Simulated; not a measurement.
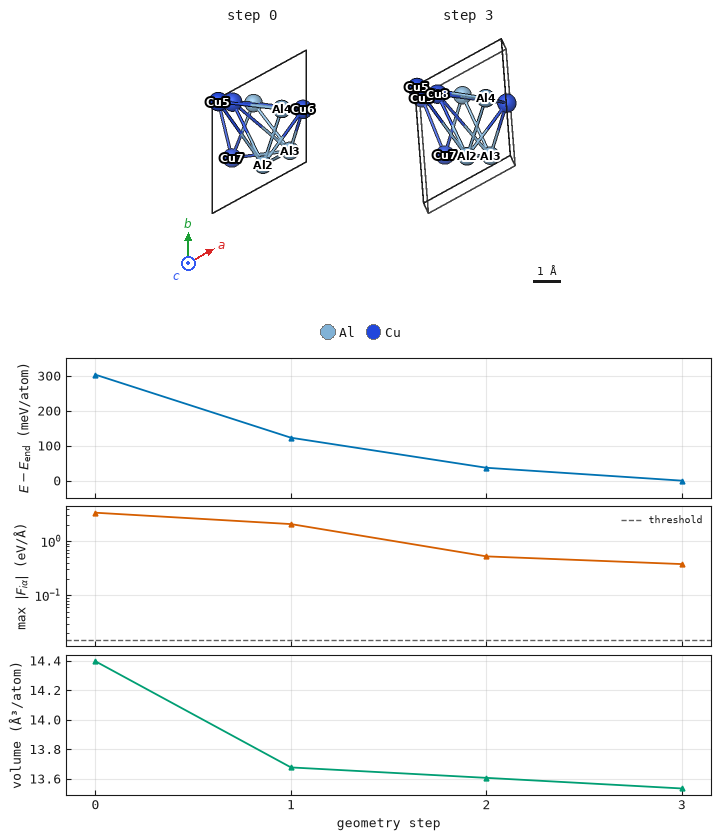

First and last geometry of a relaxation of crystalline AlCu (built on the NaTl (B32)_227 type) (coarse preliminary run), with the history of the run. Style: ball-and-stick. Shown: the cell of the calculation, reduced to other axes, along the c axis. Lengths and directions refer to the drawn axes.

These are results of DFT PBE, scalar-relativistic, plane waves, PAW, not measurements.

The input:
```yaml
crystal:
  lattice:
    - [-0.0470592506, 2.9510462622, 3.0829398914]
    - [3.0216103339, 2.9849632569, -0.0809762453]
    - [-3.0736585857, 6.1029510108, -3.2367391272]
  atoms:
    - { symbol: Al, position: [0.7848271097, 0.7118778529, 0.7269062095] }
    - { symbol: Al, position: [0.1869762566, 0.2931291381, 0.2470895019] }
    - { symbol: Al, position: [0.1797123883, 0.1813383097, 0.6462993698] }
    - { symbol: Al, position: [0.5939850219, 0.5823157786, 0.1572674524] }
    - { symbol: Cu, position: [-0.0286927328, 0.0591009021, 1.004070378] }
    - { symbol: Cu, position: [0.4867777748, 0.4749034239, 0.4911467317] }
    - { symbol: Cu, position: [0.4004162142, 0.3474254643, 0.8610084193] }
    - { symbol: Cu, position: [0.8959979672, 0.8499091302, 0.3662119374] }
basis:
  ecutwfc: 420
kpoints:
  mp_grid: { grid: [6, 6, 6] }
hamiltonian:
  xc: pbe
scf:
  occupations: { method: gaussian, width: 0.1 }
output:
  forces: true
  stress: true
  eigenvalues: true
relax:
  adjacent_minimum: "off"
  f_tol: 0.015
  max_steps: 120
  cell: { stress_tol: 0.15 }
```

Launched with:
```bash
dft run input.yaml --threads 1 --pin off --max-ram 2560MiB --backend cpu --events-out ev --progress --plain --runs-dir out
```

Did the run converge, and what did it change?

Answer. The run was cut off at its time limit before it had confirmed the relaxation, so the last structure need not be the relaxed one. The energy falls by 303 meV per atom in 3 geometry steps. Largest force component: 3.4 eV/Å at the start, 0.38 eV/Å at the end. Pressure: 5.42 GPa at the start and 2.74 GPa at the end. The atom that moves furthest relative to the cell is Al3 (0.35 Å roughly along [−3 −1 1]). Largest moves by element: Al 0.35 Å, Cu 0.13 Å. The volume changes by −6.0 %, with a 4.248 → 3.938 Å (−7.3 %), b 4.268 → 4.473 Å (+4.8 %), c 7.539 → 7.037 Å (−6.7 %), α 89.6° → 83.4°, β 73.9° → 73.4°, γ 62.3° → 65.7°. Near-neighbour distances that change, for instance: Al3–Cu8 3.539 → 2.921 Å, Al1–Cu5 3.302 → 2.702 Å, Al4–Cu7 3.247 → 2.706 Å, Al4–Cu8 2.857 → 3.397 Å. The space group stays P1 (No. 1). The run took 7.3 min on 1 thread of Arm Neoverse V2, on a shared host, peak memory 0.69 GiB.

| step | E − E(0), meV/atom | largest force component, eV/Å | pressure, GPa | volume, Å³/atom |
| --- | --- | --- | --- | --- |
| 0 | 0.00 | 3.3538 | 5.42 | 14.396 |
| 1 | -180.41 | 2.0674 | 5.09 | 13.677 |
| 2 | -266.45 | 0.5232 | 3.15 | 13.606 |
| 3 | -303.32 | 0.3770 | 2.74 | 13.534 |
